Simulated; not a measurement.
```
Ga Sb
1.0
     6.00912    0.00000    0.00000
     0.00000    0.00000   -6.00912
     0.00000    6.00912    0.00000
Ga Sb
4 4
Direct
  0.50000 0.50000 0.00000
  0.00000 0.50000 0.50000
  0.00000 0.00000 0.00000
  0.50000 0.00000 0.50000
  0.25000 0.75000 0.25000
  0.75000 0.75000 0.75000
  0.75000 0.25000 0.25000
  0.25000 0.25000 0.75000
```

Space group F-43m; started from the zincblende prototype, which need not be the ambient phase; changed on purpose from its base cell (hydrostatic strain -2.0%); computed pressure about 4 GPa in this cell.

Level of theory: DFT, HSE06, plane waves, PAW.

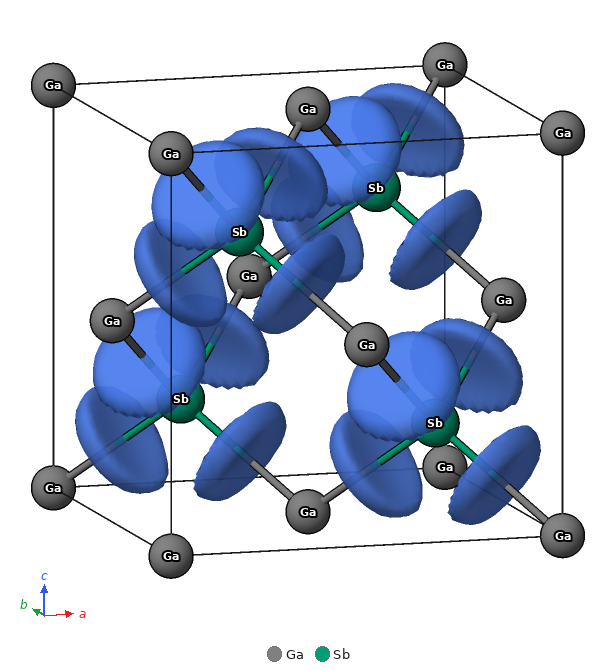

GaSb. Isosurface of the electron localisation function at 0.6 (blue), seen slightly off an axis. Core shells and regions of very low density are left out. Sticks mark near contacts.

In a PAW calculation such maps are meaningful between the atoms, not at the nuclei.

What do the ELF domains correspond to?

Answer. The ELF exceeds this value in 16 regions between bonded Ga–Sb atoms (shared pairs), counted in one cell of 8 atoms. Any copies at cell faces, edges or corners count once.

Values along some short contacts:
Ga–Sb (2.60 Å): the ELF peaks at about 0.75 between the atoms.

Does the calculation give a band gap?

Answer. It is gapped, with a Kohn–Sham gap of 1.2 eV on the k-point mesh (the band edges may lie off the mesh, which would make the gap smaller).

The HSE06 single point behind this (2 atoms in its input) took 42 s of wall time on one NVIDIA H100 GPU, with 2 threads of AMD EPYC 7R13 (Zen 3). The host was shared, and the program was a development build.
